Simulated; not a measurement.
# C: a changed input and its effect

System: C (P4mm, 3 atoms in the cell).
Method of the first run: DFT PBE, scalar-relativistic, plane waves, PAW, no spin polarisation.

The structure was made by a generator, so it may or may not be a known phase. Text and figures count atoms from 1; the logs count them from 0 in places.

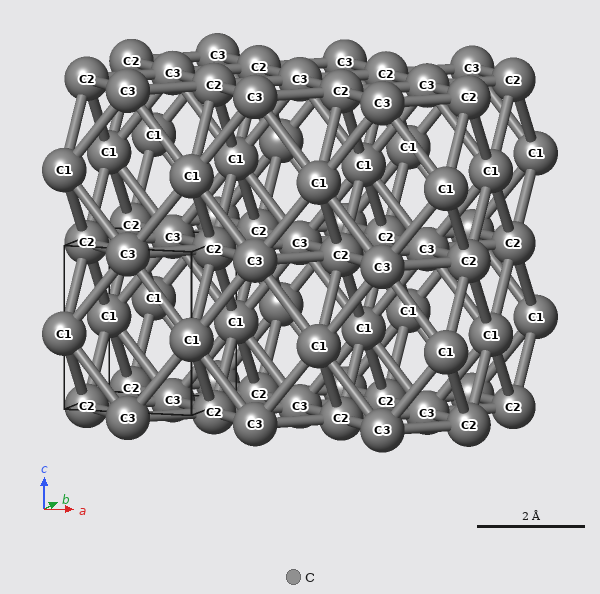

**Figure 1.** The structure as given in the input (ball-and-stick view of the cell of the calculation, repeated 3 × 2 × 2, seen slightly off an axis; atoms are numbered from 1 in the order of the input). An atom can appear more than once, as a periodic image.

### Input, the first run
```yaml
crystal:
  lattice:
    - [2.53073145, 0.0, 0.0]
    - [0.0, 2.53073145, 0.0]
    - [0.0, 0.0, 3.09779724]
  atoms:
    - { symbol: C, position: [0.0, 0.0, 0.46212156] }
    - { symbol: C, position: [0.0, 0.5, 0.96615668] }
    - { symbol: C, position: [0.5, 0.0, 0.96615668] }
basis:
  ecutwfc: 420
kpoints:
  mp_grid: { grid: [6, 6, 6] }
hamiltonian:
  xc: pbe
scf:
  occupations: { method: gaussian, width: 0.1 }
  lower_state_search: "off"
output:
  forces: true
  stress: true
  eigenvalues: true
```

Launched with:
```bash
dft run input.yaml --threads 1 --pin off --max-ram 2560MiB --backend cpu --events-out ev --progress --plain --runs-dir out
```

Hardware: 1 thread of Arm Neoverse V2, 128 GiB of memory available, shared host.

### Output, shortened to warnings, some set-up lines, iterations and results (the first run)
```
Basis set: ecut = 420 eV, 387 PW (Γ), exchange–correlation on 36×36×48 points (8 copies of the dense FFT grid, shifted against one another)
Symmetry: 8 space group operations
k-points: 40 of 216 (time reversal used)
Initial density: superposition of atomic densities (neutral atoms: chi_scale 0, normalization atom), corrected by the library's trained network
[...]
SCF iter   1: F=—  HF=-742.173800 eV  |F-HF|=—  |Δ(HF+E_count)|=         —  Δρ=3.40e-2  dr2=3.36e-1  ethr=1.77e-3  ⟨swp⟩=5.0  Hψ=2299  notcnv=0
SCF iter   2: F=—  HF=-742.102429 eV  |F-HF|=—  |Δ(HF+E_count)|=   7.14e-2  Δρ=1.43e-2  dr2=5.57e-2  ethr=1.77e-3  ⟨swp⟩=1.9  Hψ=803  notcnv=0  defer=9
SCF iter   3: F=—  HF=-742.090282 eV  |F-HF|=—  |Δ(HF+E_count)|=   1.21e-2  Δρ=1.39e-3  dr2=2.59e-4  ethr=4.64e-4  ⟨swp⟩=2.4  Hψ=647  notcnv=0  defer=14
SCF iter   4: F=—  HF=-742.090303 eV  |F-HF|=—  |Δ(HF+E_count)|=   2.09e-5  Δρ=3.90e-4  dr2=1.64e-5  ethr=2.16e-6  ⟨swp⟩=2.4  Hψ=628  notcnv=0  defer=14
SCF iter   5: F=—  HF=-742.090337 eV  |F-HF|=—  |Δ(HF+E_count)|=   3.34e-5  Δρ=1.04e-4  dr2=1.97e-6  ethr=1.37e-7  ⟨swp⟩=2.5  Hψ=612  notcnv=0  defer=13
SCF iter   6: F=-742.090337 eV  HF=-742.090337 eV  |F-HF|=5.43e-9  |Δ(HF+E_count)|=   2.58e-8  Δρ=2.01e-5  dr2=6.50e-8  ethr=8.33e-10  ⟨swp⟩=4.4  Hψ=1776  notcnv=0
SCF 1 converged in 6 iterations: F = -742.090337 eV  dr2 = 6.50e-8
SCF converged after 6 iterations
Free energy (F): -742.090337 eV
Harris-Foulkes:  -742.090337 eV  (|F-HF|=5.43e-9)
Internal energy: -742.085280 eV  (E = F + TS)
E sigma→0 (E₀):  -742.087809 eV
Entropy (-TS):   -0.005056 eV (-1.685 meV/atom)
Fermi energy:    11.870496 eV
--- Per-component energies (eV) ---
  E_band       = 43.769280
  E_kinetic    = 248.720726
  E_local      = -162.003397  (includes V_loc(G=0)·N_el)
  E_nonlocal   = 82.064915
  E_hartree    = 32.143702
  E_xc         = -140.879174
  E_vxc        = -174.520302  (∫ρ·V_xc dr)
  E_paw        = -293.560286  (= ΣΔE_a)
  E_vpaw       = -14.780987  (= ΣTr[D̂ρ^β])
  E_aug_tail   = 0.000010  (compensation charges beyond the density's cutoff)
  E_ewald      = -508.571777
  E_smearing   = -0.005056  (= −TS)
  E_closure    = -0.000000  (closes the sum)
  Σ components = -742.090337   (vs F -742.090337, Δ=0.00e0)
--- Forces (eV/Å), atoms counted from 1 ---
  atom   1  C     -0.00000000     0.00000000    -0.27562185
  atom   2  C      0.00000000     0.00000000     0.13781419
  atom   3  C      0.00000000    -0.00000000     0.13781419
  max |Σ_I F_I| component: 6.52e-6 eV/Å
--- Stress (GPa, compression-positive) ---
      -15.446250       0.000000      -0.000000
        0.000000     -15.446250      -0.000000
       -0.000000      -0.000000       6.686351
  P = ⅓ Tr σ = -8.0687 GPa (-80.687 kbar)
```

The input of the second run differs as follows (lines with − go, lines with + come):
```diff
-    - { symbol: C, position: [0.0, 0.0, 0.46212156] }
-    - { symbol: C, position: [0.0, 0.5, 0.96615668] }
-    - { symbol: C, position: [0.5, 0.0, 0.96615668] }
+    - { symbol: C, position: [0.0, 0.0, 0.46212156], spin: 1.0 }
+    - { symbol: C, position: [0.0, 0.5, 0.96615668], spin: 1.0 }
+    - { symbol: C, position: [0.5, 0.0, 0.96615668], spin: 1.0 }
+  populations: true
+magnetization:
+  spin_polarized: true
```

What does this change do to the results?

The energy is the same within 0.01 meV per atom. With spin allowed, the absolute moment of the cell comes to 0.00 μB. The SCF takes 17 iterations against 6. The two runs start from different initial densities, which also moves the count.

### Output, shortened to warnings, some set-up lines, iterations and results (the second run)
```
WARN: the starting moments were not kept: the SCF closed with an absolute magnetisation of 2.7e-6 μB, where they sum to 3 μB in size (3 sites). That is at most 0.1 of that sum. Measured as dr2_m measures the in/out step, that magnetisation stands 2.0e-12 eV from none, at or under the dr2_threshold of 1.0e-7 eV: it is no larger than a step whose dr2_m would equal this threshold. The system may …
Basis set: ecut = 420 eV, 387 PW (Γ), exchange–correlation on 36×36×48 points (8 copies of the dense FFT grid, shifted against one another)
Symmetry: 8 space group operations
k-points: 40 of 216 (time reversal used)
Initial density: superposition of atomic densities (chi_scale 0.1, normalization cell)
[...]
SCF iter   1: F=—  HF=-741.129490 eV  |F-HF|=—  |Δ(HF+E_count)|=         —  Δρ=7.24e-2 (↑6.47e-2 ↓7.24e-2)  dr2=3.48e-1  dr2_m=7.76e-1  M=0.729 μB ∫|m|=0.729 μB  β_m=0.30  …
SCF iter   2: F=—  HF=-741.507954 eV  |F-HF|=—  |Δ(HF+E_count)|=   3.78e-1  Δρ=5.73e-2 (↑5.20e-2 ↓5.73e-2)  dr2=1.27e-1  dr2_m=5.06e-1  M=0.498 μB ∫|m|=0.498 μB  β_m=0.30  …
SCF iter   3: F=—  HF=-741.752900 eV  |F-HF|=—  |Δ(HF+E_count)|=   2.45e-1  Δρ=4.36e-2 (↑4.10e-2 ↓4.36e-2)  dr2=3.61e-2  dr2_m=3.16e-1  M=0.345 μB ∫|m|=0.345 μB  β_m=0.30  …
SCF iter   4: F=—  HF=-741.898665 eV  |F-HF|=—  |Δ(HF+E_count)|=   1.46e-1  Δρ=3.27e-2 (↑3.27e-2 ↓3.25e-2)  dr2=1.22e-3  dr2_m=1.93e-1  M=0.236 μB ∫|m|=0.236 μB  β_m=0.30  …
SCF iter   5: F=—  HF=-741.984825 eV  |F-HF|=—  |Δ(HF+E_count)|=   8.62e-2  Δρ=2.44e-2 (↑2.44e-2 ↓2.44e-2)  dr2=6.68e-4  dr2_m=1.08e-1  M=0.189 μB ∫|m|=0.189 μB  β_m=0.30  …
[... 8 lines ...]
SCF iter  14: F=—  HF=-742.090337 eV  |F-HF|=—  |Δ(HF+E_count)|=   8.58e-7  Δρ=2.47e-5 (↑2.24e-5 ↓2.47e-5)  dr2=2.15e-7  dr2_m=6.55e-8  M=0.000 μB ∫|m|=0.000 μB  β_m=0.80  …
SCF iter  15: F=-742.090337 eV  HF=-742.090337 eV  |F-HF|=3.18e-8  |Δ(HF+E_count)|=   9.51e-9  Δρ=1.18e-5 (↑1.18e-5 ↓4.64e-6)  dr2=4.55e-8  dr2_m=7.70e-9  M=0.000 μB …
SCF iter  16: F=-742.090337 eV  HF=-742.090337 eV  |F-HF|=3.31e-9  |Δ(HF+E_count)|=  4.91e-10  Δρ=3.61e-6 (↑3.61e-6 ↓1.44e-6)  dr2=4.60e-9  dr2_m=7.33e-10  M=0.000 μB …
SCF iter  17: F=-742.090337 eV  HF=-742.090337 eV  |F-HF|=6.59e-12  |Δ(HF+E_count)|=  2.44e-11  Δρ=3.17e-7 (↑3.17e-7 ↓1.63e-7)  dr2=8.88e-12  dr2_m=9.54e-12  M=-0.000 μB …
SCF 1 converged in 17 iterations: F = -742.090337 eV  dr2 = 8.88e-12
SCF converged after 17 iterations
Magnetization: -0.0000 μB (6.0000 up, 6.0000 down)
Absolute magnetization: 0.0000 μB (∫|ρ↑−ρ↓|, with the PAW one-centre terms)
Spin contamination: 0.0000 ħ² per cell (⟨S²⟩ above its minimum at these occupations)
Per-site moments (μB) at R_I (Å): [(1.0955581840819217e-7, 0.8210378268221363), (-5.322108128620584e-7, 0.7381676649835391), (-5.322108128790622e-7, 0.7381676649835391)]
Free energy (F): -742.090337 eV
Harris-Foulkes:  -742.090337 eV  (|F-HF|=6.59e-12)
Internal energy: -742.085278 eV  (E = F + TS)
E sigma→0 (E₀):  -742.087807 eV
Entropy (-TS):   -0.005059 eV (-1.686 meV/atom)
Fermi energy:    11.870473 eV
--- Per-component energies (eV) ---
  E_band       = 43.768845
  E_kinetic    = 248.720916
  E_local      = -162.004068  (includes V_loc(G=0)·N_el)
  E_nonlocal   = 82.065013
  E_hartree    = 32.144128
  E_xc         = -140.879188
  E_vxc        = -174.520320  (∫ρ·V_xc dr)
  E_paw        = -293.560314  (= ΣΔE_a)
  E_vpaw       = -14.780976  (= ΣTr[D̂ρ^β])
  E_aug_tail   = 0.000010  (compensation charges beyond the density's cutoff)
  E_ewald      = -508.571777
  E_smearing   = -0.005059  (= −TS)
  E_closure    = -0.000000  (closes the sum)
  Σ components = -742.090337   (vs F -742.090337, Δ=0.00e0)
--- Forces (eV/Å), atoms counted from 1 ---
  atom   1  C     -0.00000000     0.00000000    -0.27562654
  atom   2  C      0.00000000     0.00000000     0.13781332
  atom   3  C      0.00000000    -0.00000000     0.13781332
  max |Σ_I F_I| component: 1.08e-7 eV/Å
--- Stress (GPa, compression-positive) ---
      -15.446753       0.000000      -0.000000
        0.000000     -15.446753      -0.000000
       -0.000000      -0.000000       6.687208
  P = ⅓ Tr σ = -8.0688 GPa (-80.688 kbar)
--- Löwdin populations: 3 sites ---
  site symbol       q [e]    m [muB]
     0      C      4.0478     0.0000
     1      C      3.9435    -0.0000
     2      C      3.9435    -0.0000
  spilling = 0.005423 (of n_electrons = 12.000000)
```

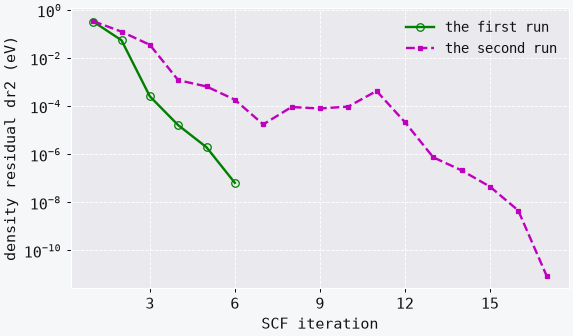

**Figure 2.** Convergence of the two runs: density residual dr2 against the SCF iteration. The first run takes 6 iterations in all, and the second run takes 17.

### The two runs side by side

```csv
quantity,the first run,the second run
outcome,converged,converged
free energy per atom (eV),−247.3634,−247.3634
"energy per atom, smearing taken to zero (eV)",−247.3626,−247.3626
gap on the mesh (eV),0.00,0.00
pressure (GPa),−8.07,−8.07
largest force (eV/Å),0.276,0.276
SCF iterations,6,17
irreducible k-points,40,40
plane waves at Γ,387,387
net moment of the cell (μB),–,0.00
absolute moment of the cell (μB),–,0.00
wall time (shared host),1 s,4.3 s
```

For the second run: Warnings: starting moments were lost or changed.
